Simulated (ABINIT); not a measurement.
Run report: Si, single-point calculation

System: Si (1 atom in the cell).
Method: Kohn-Sham DFT of a periodic cell, LDA-PZ, PseudoDojo NC SR LDA v0.4.1 standard, no spin polarisation (ABINIT 10.8.3).

The structure was built on a prototype by a generator; it need not be a known phase.

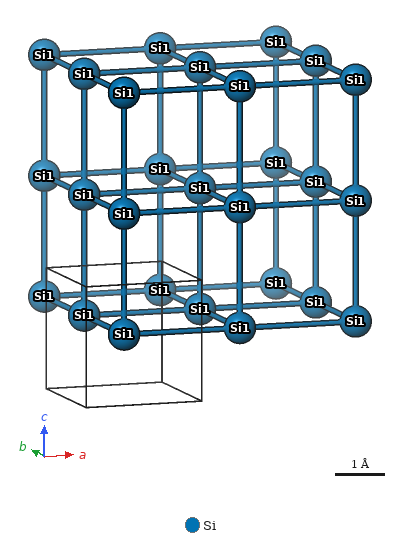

**Figure 1.** The structure (ball-and-stick view of the cell of the calculation, repeated 3 × 3 × 3, seen slightly off an axis; atoms are numbered from 1 in the order of the input). An atom can appear more than once, as a periodic image. Near neighbours in the periodic cell (some may lie outside the picture): Si has 6 Si at 2.53 Å.

### Key numbers

| quantity | value |
| --- | --- |
| outcome | converged |
| space group (tolerance 0.01 Å) | Pm-3m (221) |
| electrons treated | 4 |
| free energy | −115.6765 eV |
| Fermi energy | 6.761 eV |
| gap on the k-point mesh | none (metallic) |
| pressure | −3.77 GPa |
| largest force (length of the vector) | under 0.001 eV/Å |
| hardware | 1 thread of AMD EPYC (Zen 5), 32 GiB of memory available, shared host |
| wall time | 0.87 s |
| peak memory | 0.06 GiB |

### Input
```
# Pseudopotentials
pp_dirpath "./"
pseudos "Si.upf"

# Structure
acell 3*1.0
rprim
     4.7849944174     0.0000000000     0.0000000000
     0.0000000000     4.7849944174     0.0000000000
     0.0000000000     0.0000000000     4.7849944174
ntypat 1
znucl 14
natom 1
typat 1
xcart
     1.2660550000     1.2660550000     1.2660550000 Angstrom

# Plane-wave basis
ecut 14.0

# k points
kptopt 1
ngkpt 8 8 8
nshiftk 1
shiftk 0.0 0.0 0.0

# Exchange and correlation
ixc 2

# Bands and occupations
nband 6
occopt 3
tsmear 0.05 eV

# SCF cycle
nstep 100
tolvrs 1.0e-10

# Output
iomode 3
prtwf 0
prtden 0
prteig 0
prtebands 0
enunit 2
```

Run as:
```bash
abinit run.abi > log 2>&1
```

### The program's output
```
.Version 10.8.3 of ABINIT
 Symmetries : space group Pm -3 m (#221); Bravais cP (primitive cubic)
================================================================================
 Values of the parameters that define the memory need of the present run
     intxc =       0    ionmov =       0      iscf =       7    lmnmax =       6
     lnmax =       6     mgfft =      18  mpssoang =       3    mqgrid =    3001
     natom =       1  nloc_mem =       1    nspden =       1   nspinor =       1
    nsppol =       1      nsym =      48    n1xccc =    2501    ntypat =       1
    occopt =       3   xclevel =       1
       mpw =         286          nfft =        5832          nkpt =          35
================================================================================
================================================================================

--------------------------------------------------------------------------------
------------- Echo of variables that govern the present computation ------------
--------------------------------------------------------------------------------
 -outvars: echo values of preprocessed input variables --------
            acell      1.0000000000E+00  1.0000000000E+00  1.0000000000E+00 Bohr
              amu      2.80855000E+01
             ecut      1.40000000E+01 Hartree
           enunit           2
              ixc           2
         kptrlatt        8    0    0      0    8    0      0    0    8
          kptrlen      3.82799553E+01
            natom           1
            nband           6
            ngfft          18      18      18
             nkpt          35
            nstep         100
             nsym          48
           ntypat           1
           occopt           3
           prtden           0
        prtebands           0
           prteig           0
            prtwf           0
            rprim      4.7849944174E+00  0.0000000000E+00  0.0000000000E+00
                       0.0000000000E+00  4.7849944174E+00  0.0000000000E+00
                       0.0000000000E+00  0.0000000000E+00  4.7849944174E+00
          spgroup         221
           tolvrs      1.00000000E-10
           tsmear      1.83746611E-03 Hartree
            typat      1
           xangst      1.2660550000E+00  1.2660550000E+00  1.2660550000E+00
            xcart      2.3924972103E+00  2.3924972103E+00  2.3924972103E+00
             xred      5.0000000034E-01  5.0000000034E-01  5.0000000034E-01
            znucl       14.00000

================================================================================

 chkinp: Checking input parameters for consistency.

================================================================================
== DATASET  1 ==================================================================

--- !DatasetInfo
iteration_state: {dtset: 1, }
dimensions: {natom: 1, nkpt: 35, mband: 6, nsppol: 1, nspinor: 1, nspden: 1, mpw: 286, }
cutoff_energies: {ecut:  14.0, pawecutdg:  -1.0, }
electrons: {nelect:   4.00000000E+00, charge:   0.00000000E+00, occopt:   3.00000000E+00, tsmear:   1.83746611E-03, }
meta: {optdriver: 0, ionmov: 0, optcell: 0, iscf: 7, paral_kgb: 0, }
...

 Exchange-correlation functional for the present dataset will be:
  LDA: Perdew-Zunger-Ceperley-Alder - ixc=2
  J.P.Perdew and A.Zunger, PRB 23, 5048 (1981)

 Real(R)+Recip(G) space primitive vectors, cartesian coordinates (Bohr,Bohr^-1):
 R(1)=  4.7849944  0.0000000  0.0000000  G(1)=  0.2089867  0.0000000  0.0000000
 R(2)=  0.0000000  4.7849944  0.0000000  G(2)=  0.0000000  0.2089867  0.0000000
 R(3)=  0.0000000  0.0000000  4.7849944  G(3)=  0.0000000  0.0000000  0.2089867
 Unit cell volume ucvol=  1.0955805E+02 bohr^3
 Angles (23,13,12)=  9.00000000E+01  9.00000000E+01  9.00000000E+01 degrees

 getcut: wavevector=  0.0000  0.0000  0.0000  ngfft=  18  18  18
         ecut(hartree)=     14.000   => boxcut(ratio)=   2.23338

 getcut : COMMENT -
  Note that boxcut > 2.2 ; recall that boxcut=Gcut(box)/Gcut(sphere) = 2
  is sufficient for exact treatment of convolution.
  Such a large boxcut is a waste : you could raise ecut
  e.g. ecut=   17.457896 Hartrees makes boxcut=2

--- Pseudopotential description ------------------------------------------------
- pspini: atom type   1  psp file is ./Si.upf
12 -1012 2 -1 1510                            pspcod,pspxc,lmax,lloc,mmax
     nproj     2     2     2

   2.66801583E+01                                ecore*ucvol(ha*bohr**3)
--------------------------------------------------------------------------------

================================================================================

--- !BeginCycle
iteration_state: {dtset: 1, }
solver: {iscf: 7, nstep: 100, nline: 4, wfoptalg: 0, }
tolerances: {tolvrs: 1.00E-10, }
...

     iter   Etot(hartree)      deltaE(h)  residm     vres2
 ETOT  1  -4.2499544304119    -4.250E+00 2.695E-02 6.449E-02
 ETOT  2  -4.2510314935616    -1.077E-03 1.665E-03 4.087E-03
 ETOT  3  -4.2510329652246    -1.472E-06 4.872E-04 1.004E-05
 ETOT  4  -4.2510329673272    -2.103E-09 2.516E-04 5.069E-07
 ETOT  5  -4.2510329675232    -1.960E-10 6.626E-05 2.223E-09
 ETOT  6  -4.2510329675242    -9.779E-13 1.301E-04 5.465E-12

 At SCF step    6       vres2   =  5.47E-12 < tolvrs=  1.00E-10 =>converged.

 Cartesian components of stress tensor (hartree/bohr^3)
  sigma(1 1)=  1.28309183E-04  sigma(3 2)=  0.00000000E+00
  sigma(2 2)=  1.28309183E-04  sigma(3 1)=  0.00000000E+00
  sigma(3 3)=  1.28309183E-04  sigma(2 1)=  0.00000000E+00

--- !ResultsGS
iteration_state: {dtset: 1, }
comment   : Summary of ground state results
lattice_vectors:
- [  4.7849944,   0.0000000,   0.0000000, ]
- [  0.0000000,   4.7849944,   0.0000000, ]
- [  0.0000000,   0.0000000,   4.7849944, ]
lattice_lengths: [   4.78499,    4.78499,    4.78499, ]
lattice_angles: [ 90.000,  90.000,  90.000, ] # degrees, (23, 13, 12)
lattice_volume:   1.0955805E+02
convergence: {deltae: -9.779E-13, res2:  5.465E-12, residm:  1.301E-04, diffor: null, }
etotal    :  -4.25103297E+00
entropy   :   0.00000000E+00
fermie    :   2.48447342E-01
cartesian_stress_tensor: # hartree/bohr^3
- [  1.28309183E-04,   0.00000000E+00,   0.00000000E+00, ]
- [  0.00000000E+00,   1.28309183E-04,   0.00000000E+00, ]
- [  0.00000000E+00,   0.00000000E+00,   1.28309183E-04, ]
pressure_GPa:  -3.7750E+00
xred      :
- [  5.0000E-01,   5.0000E-01,   5.0000E-01, Si]
cartesian_forces: # hartree/bohr
- [ -0.00000000E+00,  -0.00000000E+00,  -0.00000000E+00, ]
force_length_stats: {min:   0.00000000E+00, max:   0.00000000E+00, mean:   0.00000000E+00, }
...

 Integrated electronic density in atomic spheres:
 ------------------------------------------------
 Atom  Sphere_radius  Integrated_density
    1        2.00000          1.72969434
================================================================================

 ----iterations are completed or convergence reached----

 Mean square residual over all n,k,spin=   10.375E-07; max=  13.007E-05
 reduced coordinates (array xred) for    1 atoms
       0.500000000342      0.500000000342      0.500000000342
 rms dE/dt=  0.0000E+00; max dE/dt=  0.0000E+00; dE/dt below (all hartree)
    1       0.000000000000      0.000000000000      0.000000000000

 cartesian coordinates (angstrom) at end:
    1      1.26605500000000     1.26605500000000     1.26605500000000

 cartesian forces (hartree/bohr) at end:
    1     -0.00000000000000    -0.00000000000000    -0.00000000000000
 frms,max,avg= 0.0000000E+00 0.0000000E+00   0.000E+00  0.000E+00  0.000E+00 h/b

 cartesian forces (eV/Angstrom) at end:
    1     -0.00000000000000    -0.00000000000000    -0.00000000000000
 frms,max,avg= 0.0000000E+00 0.0000000E+00   0.000E+00  0.000E+00  0.000E+00 e/A
 length scales=  1.000000000000  1.000000000000  1.000000000000 bohr
              =  0.529177210544  0.529177210544  0.529177210544 angstroms
 Fermi (or HOMO) energy (hartree) =   0.24845   Average Vxc (hartree)=  -0.38651
 Eigenvalues (hartree) for nkpt=  35  k points:
 kpt#   1, nband=  6, wtk=  0.00195, kpt=  0.0000  0.0000  0.0000 (reduced coord)
  -0.23042    0.52816    0.52816    0.53103    0.53103    0.53103
      occupation numbers for kpt#   1
   2.00000    0.00000    0.00000    0.00000    0.00000    0.00000
 prteigrs : prtvol=0 or 1, do not print more k-points.

 Fermi (or HOMO) energy (eV) =   6.76060   Average Vxc (eV)= -10.51747
 Eigenvalues (   eV  ) for nkpt=  35  k points:
 kpt#   1, nband=  6, wtk=  0.00195, kpt=  0.0000  0.0000  0.0000 (reduced coord)
  -6.27003   14.37188   14.37188   14.44994   14.44994   14.44994
 prteigrs : prtvol=0 or 1, do not print more k-points.

--- !EnergyTerms
iteration_state     : {dtset: 1, }
comment             : Components of total free energy in Hartree
kinetic             :  1.53963439114448E+00
hartree             :  6.76698427197821E-02
xc                  : -1.55597587416906E+00
Ewald energy        : -4.74365858261099E+00
psp_core            :  2.43525305049748E-01
local_psp           : -4.49981620825285E-01
non_local_psp       :  6.47917260582038E-01
internal            : -4.25086927810929E+00
'-kT*entropy'       : -1.63689414860957E-04
total_energy        : -4.25103296752415E+00
total_energy_eV     : -1.15676500023698E+02
band_energy         :  2.46128995582913E-01
...

 Cartesian components of stress tensor (hartree/bohr^3)
  sigma(1 1)=  1.28309183E-04  sigma(3 2)=  0.00000000E+00
  sigma(2 2)=  1.28309183E-04  sigma(3 1)=  0.00000000E+00
  sigma(3 3)=  1.28309183E-04  sigma(2 1)=  0.00000000E+00

-Cartesian components of stress tensor (GPa)         [Pressure= -3.7750E+00 GPa]
- sigma(1 1)=  3.77498649E+00  sigma(3 2)=  0.00000000E+00
- sigma(2 2)=  3.77498649E+00  sigma(3 1)=  0.00000000E+00
- sigma(3 3)=  3.77498649E+00  sigma(2 1)=  0.00000000E+00

== END DATASET(S) ==============================================================
================================================================================

 -outvars: echo values of variables after computation  --------
            acell      1.0000000000E+00  1.0000000000E+00  1.0000000000E+00 Bohr
           etotal     -4.2510329675E+00
            fcart     -0.0000000000E+00 -0.0000000000E+00 -0.0000000000E+00
            rprim      4.7849944174E+00  0.0000000000E+00  0.0000000000E+00
                       0.0000000000E+00  4.7849944174E+00  0.0000000000E+00
                       0.0000000000E+00  0.0000000000E+00  4.7849944174E+00
           strten      1.2830918295E-04  1.2830918295E-04  1.2830918295E-04
                       0.0000000000E+00  0.0000000000E+00  0.0000000000E+00
           xangst      1.2660550000E+00  1.2660550000E+00  1.2660550000E+00
             xred      5.0000000034E-01  5.0000000034E-01  5.0000000034E-01
 Calculation completed.
```
